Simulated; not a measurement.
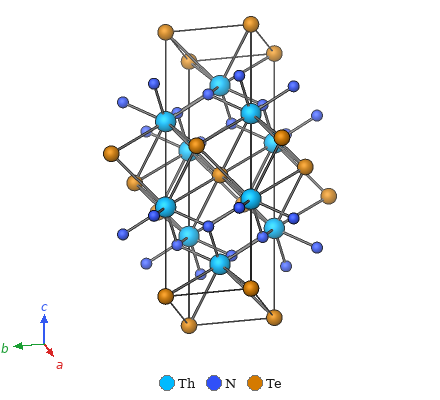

The structure; the drawing may span several cells.

Structure (in its standard cell), coordinates from a relaxation at fixed volume with the program, DFT PBEsol, scalar-relativistic, plane waves, PAW:

```
Th N Te
1.0
     4.06094    0.00000    0.00000
     0.00000    4.06094    0.00000
     0.00000    0.00000   12.90511
Th N Te
4 4 2
Direct
  0.00000 0.00000 0.33817
  0.50000 0.50000 0.16183
  0.50000 0.50000 0.83817
  0.00000 0.00000 0.66183
  0.00000 0.50000 0.25000
  0.50000 0.00000 0.25000
  0.50000 0.00000 0.75000
  0.00000 0.50000 0.75000
  0.00000 0.00000 0.00000
  0.50000 0.50000 0.50000
```

What does the kinematic electron diffraction pattern along [210] look like at 300 kV (B = 0.5 Å²)?

The spots form a centred rectangular net whose two shortest vectors correspond to d = 6.45 Å and 1.80 Å, 82.0° apart. They are 0 0 2 and 1 -2 1 (weak). The pattern has symmetry 2mm. The lattice centring (I) removes all reflections that break h + k + l = 2n; reflections such as 1 -2 -5, 1 -2 5, 0 0 14 are allowed by the space group alone, but for these atoms absent or too weak to see.

Strongest reflections with d > 0.80 Å, one of each family (|F|² from tabulated Gaussian fits of the electron scattering factors, times a small damping for the curvature of the Ewald sphere):

| hkl | d (Å) | I (strongest = 100) |
| --- | --- | --- |
| 0 0 6 | 2.151 | 100 |
| 1 -2 3 | 1.673 | 78 |
| 0 0 12 | 1.075 | 28 |
| 1 -2 9 | 1.125 | 27 |
| 0 0 2 | 6.453 | 25 |
| 2 -4 0 | 0.908 | 18 |

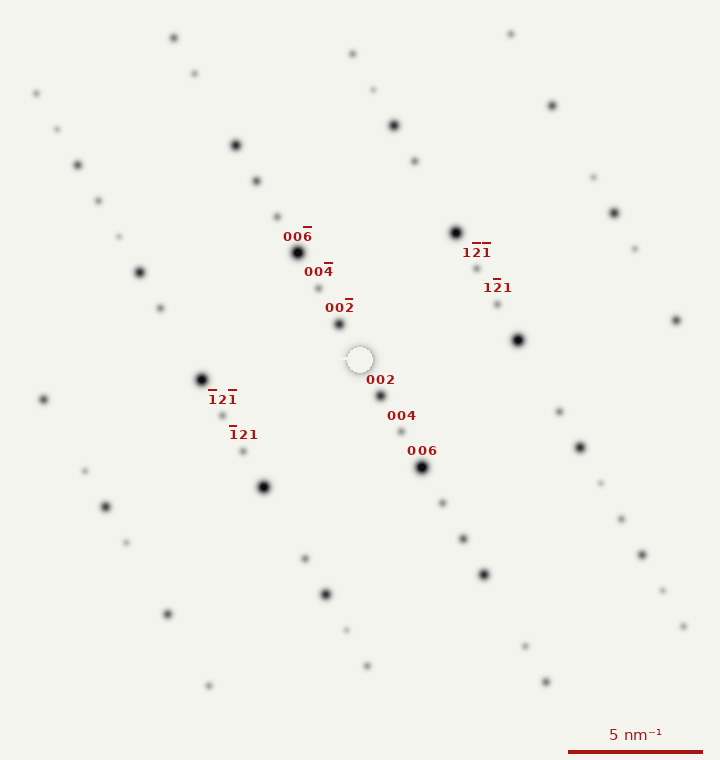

Calculated pattern, seen from the source side with [210] pointing towards the source.

Timing: the PBEsol fixed-volume relaxation behind this (5 atoms in its input) took 3.5 s of wall time on 8 threads of Intel Xeon Platinum 8259CL (Skylake/Cascade Lake), with a peak memory of 0.67 GiB. Command: `dft run input.yaml --threads 8 --pin off --max-ram 12288MiB --backend cpu --events-out ev --progress --plain --runs-dir out`. The host was shared with other jobs. The program was a development build.
